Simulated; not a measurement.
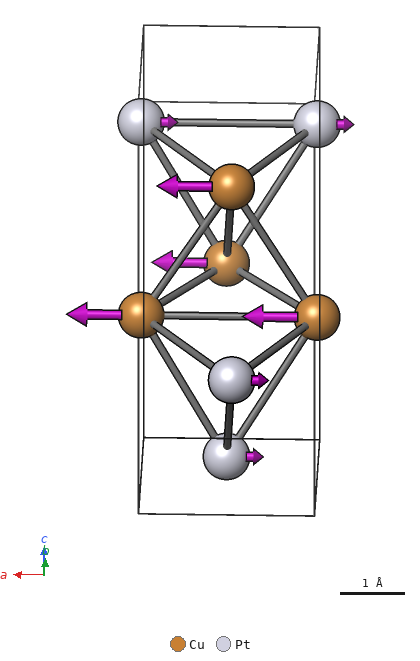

One vibrational mode of solid CuPt (a generated structure) at the zone centre. The purple arrows give the relative displacements of the atoms. A ball-and-stick model of the cell of the calculation, seen from a free direction.

All numbers below come from DFT PBE, scalar-relativistic, plane waves, PAW. (plane-wave cutoff 420 eV; k-point mesh 16 × 16 × 8; occupations fermi dirac; smearing width 0.15 eV; no spin polarisation)

The frequencies depend somewhat on the k-mesh and the smearing.

Describe the mode and give its frequency.

This is the E_u mode (doubly degenerate; one member of the set is drawn) at 14.4 meV, optical level 2 of 6, counted from below, infrared-active by symmetry. The Cu sublattice moves against the Pt sublattice, along a; the kinetic energy is shared as Cu 75 %, Pt 25 %. The crystal is a metal, so free carriers screen the infrared response.

Time and hardware: the PBE phonon run behind this took 21 min of wall time on one thread of Arm Neoverse V1, with a peak memory of 2.2 GiB. The host was shared, so the time is rough. The program was a development build.
